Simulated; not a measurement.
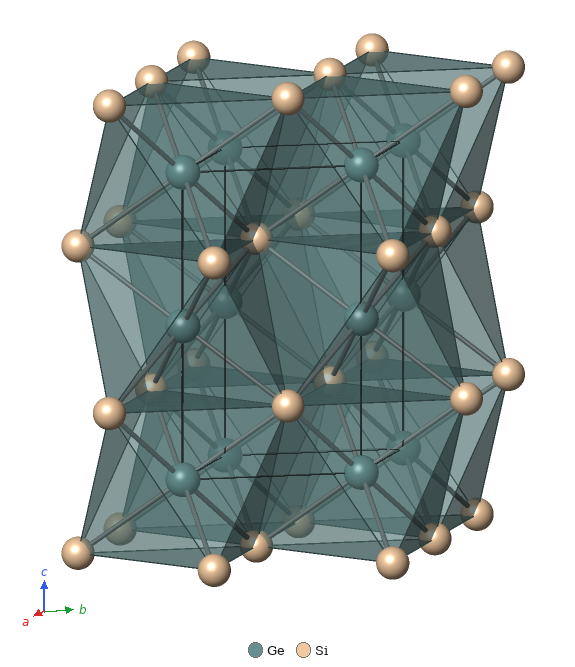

A polyhedral rendering, viewed slightly off an axis. The frame is the conventional unit cell; atoms at its boundary are shown with their periodic copies. Some neighbours outside the box are added.

SiGe, space group P6_3/mmc (No. 194), a = 3.69 Å, b = 3.69 Å, c = 6.13 Å, α = 90.00°, β = 90.00°, γ = 120.00°.

Level of theory and settings: DFT, HSE06, plane waves, PAW, an energy cutoff of 420 eV, k-point mesh 6×6×2, Fermi-Dirac smearing of 0.02 eV, no spin polarisation.

**What is the band gap, if any?**

No gap: in this calculation bands cross the Fermi level.

**What pressure does the calculation give for this cell?**

The computed pressure is -1.0 GPa (stretched: it would shrink). The stress isn't hydrostatic: its largest component is 1.6 GPa in size.

Its origin is a structure type filled with these elements by a generator (whether the compound takes this form wasn't checked). Earlier steps of the study may have refined or changed the cell and positions. It went into a calculation with the program.

The HSE06 single point behind this (4 atoms in its input) took 11 s of wall time on 4 threads (processor not recorded). The command was `dft run input.yaml --threads 4 --pin off --max-ram 3686MiB --backend cpu --events-out ev --progress --plain --runs-dir out`. The program was a development build.
